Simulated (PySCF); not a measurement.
CF3···H (SMILES F[C](F)F.[H+]) (charge +1, doublet)

Input file:

```
{"job": {"kind": "sp", "xc": "wB97X", "basis": "ma-def2-TZVP", "d3": "d3bj", "grid": 2}, "charge": 1, "multiplicity": 2}
F     -0.789309     0.935739    -0.446179
C      0.006099    -0.009510    -0.158307
F      1.237565     0.178334    -0.395684
F     -0.432671    -1.192608    -0.283348
H      0.012608     0.099353     1.214851
```

Command:

```sh
OMP_NUM_THREADS=1 python redox_run.py task.json out
```

Geometry: PBE0-D3(BJ)/def2-SVP.

These are results of DFT single point, gas phase, functional wB97X (PySCF 2.14.0, density-fitted response routines), not measurements.

> What can the converged electron density, electron localisation function and spin density tell about the bonding?

C–F (1.27 Å): ρ at the midpoint is about 2.9 e/Å³; the ELF peaks at about 0.85 between the atoms; a polar covalent bond.
The unpaired spin (1 electron) lies mostly on H5 (about 0.4), C2 (about 0.2), F1 (about 0.1), F3 (about 0.1) and F4 (about 0.1), in electrons by Hirshfeld's partition.

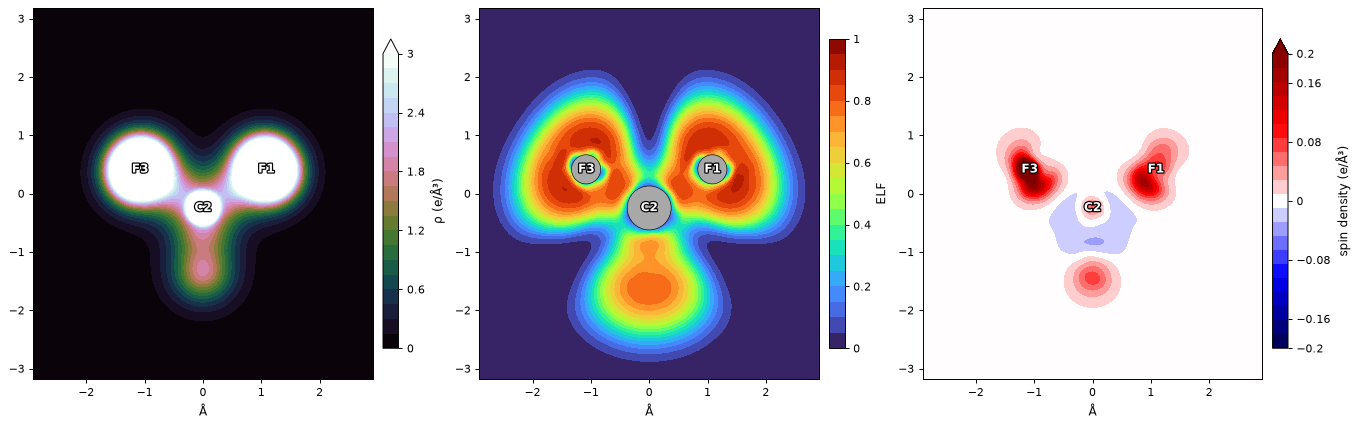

Computed electron density, electron localisation function and spin density on the plane of atoms F1, C2 and F3, in this order. Grey discs cover the atomic cores in the ELF map. 

The PySCF run behind this (5 atoms in its input) took 6.8 s of wall time on one thread of Arm Neoverse V1, with a peak memory of 0.54 GiB. The host was shared, so the time is rough.
